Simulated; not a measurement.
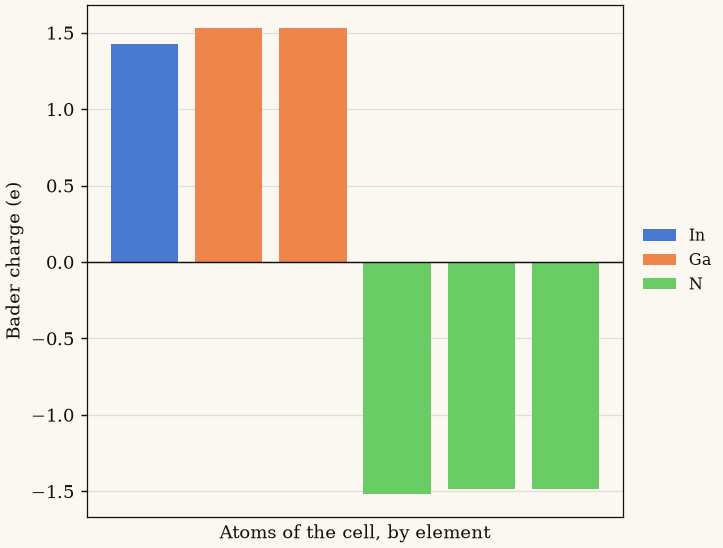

Bader charges of the atoms (positive: electrons lost).

System: InGa$_{2}$N$_{3}$, space group I-4m2, 6 atoms in the cell.

```yaml
crystal:
  lattice:
    - [-1.66072, 1.66072, 7.12029]
    - [1.66072, -1.66072, 7.12029]
    - [1.66072, 1.66072, -7.12029]
  atoms:
    - { symbol: In, position: [0.00000, 0.00000, 0.00000] }
    - { symbol: Ga, position: [0.67283, 0.67283, 0.00000] }
    - { symbol: Ga, position: [0.32717, 0.32717, 0.00000] }
    - { symbol: N, position: [0.25000, 0.75000, 0.50000] }
    - { symbol: N, position: [0.90347, 0.40347, 0.50000] }
    - { symbol: N, position: [0.59654, 0.09654, 0.50000] }
```

Method: DFT PBE, scalar-relativistic, plane waves, PAW, no spin polarisation, 16×16×16 k mesh, 420 eV cutoff.

> Which way does charge flow, and how much?

The Bader charges are Ga +1.53 e, In +1.43 e and N −1.50 e. Summed over the cell, Ga gives up most (3.1 e) and N takes most (4.5 e).

The structure is an invented one, so it need not be a known or stable phase.

The PBE single point behind this (6 atoms in its input) took 73 s (wall time) on 4 threads of Intel Xeon Platinum 8375C (Ice Lake), with a peak memory of 2.1 GiB. The host was shared, so the time is rough. The program was a development build.
